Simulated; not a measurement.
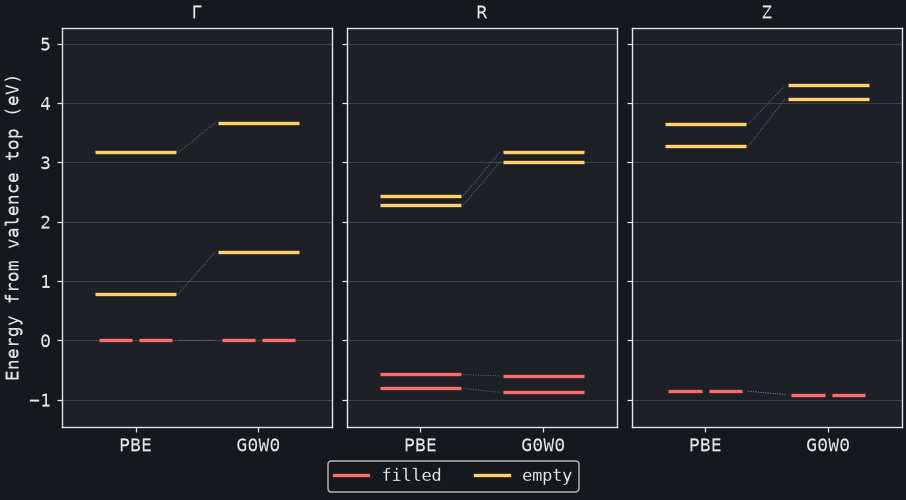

Levels at Γ, R and Z in PBE and in G0W0, each set counted from its own valence top.

System: ZnCdSe2 (ordered alloy on zincblende lattice), space group P-4m2 (No. 115), 4 atoms in the cell, relaxed with r2SCAN; a = 4.151 Å, c = 5.955 Å (tetragonal axes). Starting point: PBE, built-in PAW set, no spin polarisation, no spin-orbit coupling, 4×4×2 k mesh, 420 eV cutoff, fixed occupations. Many-body step: G0W0 with empty bands 306, screening cutoff 120 eV and frequency treatment contour deformation.

**What does G0W0 do to the gap?**

Over the k points that were corrected, the smallest gap goes from 0.78 eV in PBE (direct at Γ) to 1.49 eV in G0W0 (direct at Γ), a change of +0.71 eV (+91 %).

**What are the quasiparticle weights at the band edges?**

The quasiparticle weight (renormalisation factor) lies between 0.70 and 0.75 for the top filled and first empty levels.

**Is the correction a rigid shift of the empty levels?**

Counted from the valence top, the lowest empty level moves by +0.71 eV at Γ, +0.73 eV at R and +0.80 eV at Z; over the 6 points that were corrected the shifts run from +0.47 to +0.80 eV: a spread of 0.33 eV on a mean of 0.71 eV, so one scissor shift doesn't describe this level. Only two empty levels a point were corrected, so a higher one could drop under them.

| k point | PBE direct gap (eV) | G0W0 direct gap (eV) |
| --- | --- | --- |
| Γ | 0.78 | 1.49 |
| R | 2.86 | 3.61 |
| Z | 4.13 | 4.99 |

The k mesh is coarse (spacing up to 0.53 Å⁻¹), so the values aren't converged. The filled d shell of Cd and Zn makes such GW gaps lie low. The GW screening of so narrow a gap isn't settled on this k mesh. Spin-orbit coupling is left out, which matters for Se. The cell was built by a generator and needn't be a form met in nature. Bands, cutoffs and mesh are finite, so these values aren't at the basis limit.

Cost: the run behind this (4 atoms in its input) took 6.2 min (wall time) on 2 threads (processor not recorded). Launch command: `dft run input.yaml --threads 2 --pin off --max-ram 2211MiB --backend cpu --events-out ev --progress --plain --runs-dir out`. The program was a development build.
